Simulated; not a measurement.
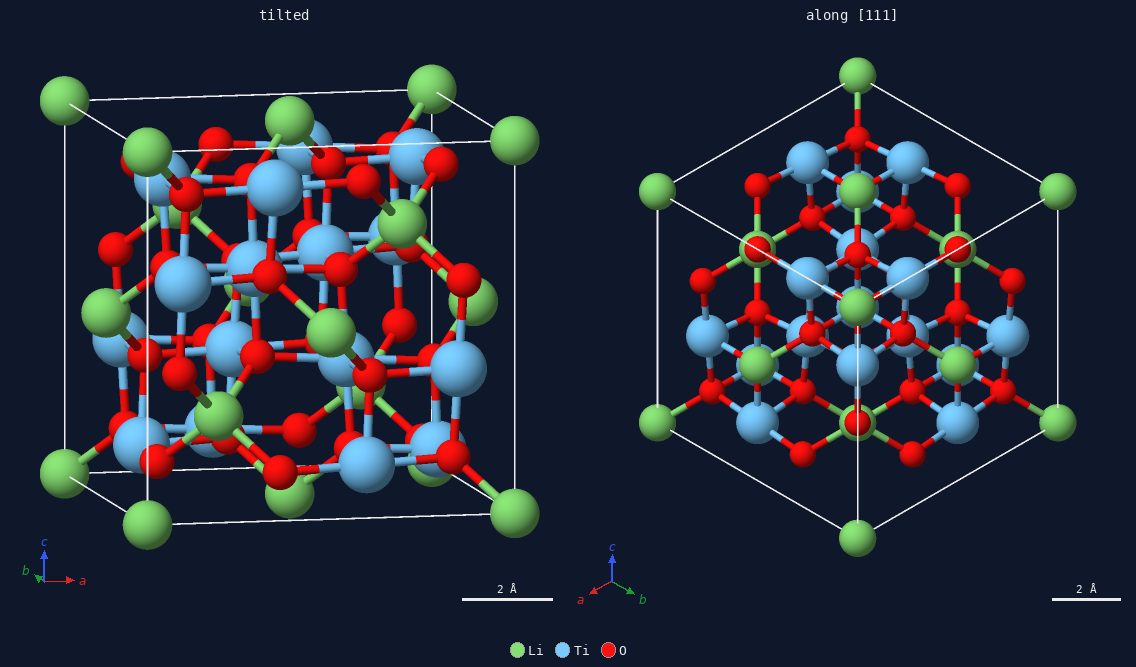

The image is a ball-and-stick drawing of a crystal, viewed slightly off an axis and along [111]. Thin lines show the conventional unit cell, with boundary atoms drawn in all their periodic places. Cell: a = 8.391 Å, b = 8.391 Å, c = 8.391 Å, α = 90.00°, β = 90.00°, γ = 90.00°.

Chemical formula LiTi2O4. It is face-centred cubic, space group Fd-3m (No. 227). Among the common structure types it is spinel. Cell content 8 Li, 16 Ti, 32 O; Z = 8. Around each Li lie four O in a tetrahedral arrangement at about 2.0 Å. About every Ti there are six O in a distorted octahedral arrangement at about 2.0 Å. Each O is bonded to three Ti and one Li in a distorted tetrahedral arrangement (about 2.0 Å to Ti, 2.0 Å to Li). Not all metal-metal contacts are counted. The bonds build a three-dimensional framework.

It derives from a structure as deposited in the Crystallography Open Database. Earlier steps of the study may have refined or changed the cell and positions. A calculation with the program used it as input.

Cost: the run behind this (14 atoms in its input) took 29 s of wall time on one thread of Intel Xeon Platinum 8488C (Sapphire Rapids). Launch command: `dft run input.yaml --threads 1 --pin off --max-ram 2560MiB --backend cpu --events-out ev --progress --plain --runs-dir out`. The host was shared, and the program was a development build.
